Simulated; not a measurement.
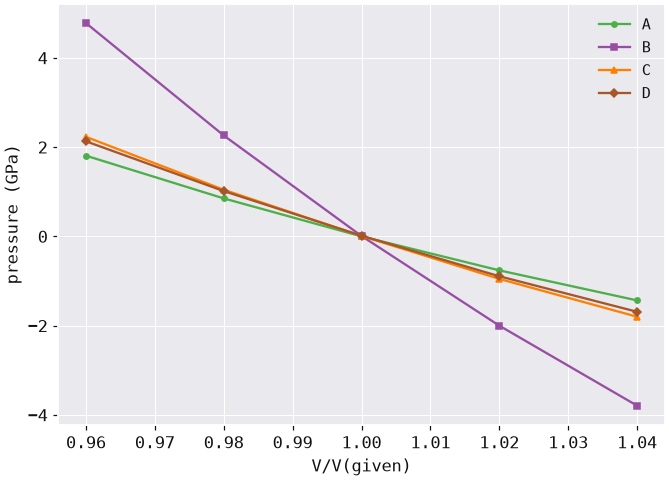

Plotted: pressure against V/V(given), with one curve for each compound, for KScO₂, NaLuS₂, RbLaS₂ and TlBiS₂ (all in space group R-3m (No. 166)). The labels are replaced by letters.

How it was computed, with an electronic-structure code: plane-wave density functional theory, PAW datasets, Gaussian smearing 0.05 eV: equation of state, the given cell scaled in volume with shape and atoms relaxed at each volume (as far as symmetry leaves them free); third-order Birch-Murnaghan fit. Level: PBEsol, no spin polarisation.

PAW set soft_2; wave cutoff 420 eV; symmetry use detected.

Q: Which letter stands for which compound?

A: A: RbLaS2; B: KScO2; C: NaLuS2; D: TlBiS2.

Time and hardware: 20 of the runs behind this (inputs of 4 atoms) needed 15 to 33 s of wall time each (median 22 s), on 4 threads (processor not recorded). The program was a development build.
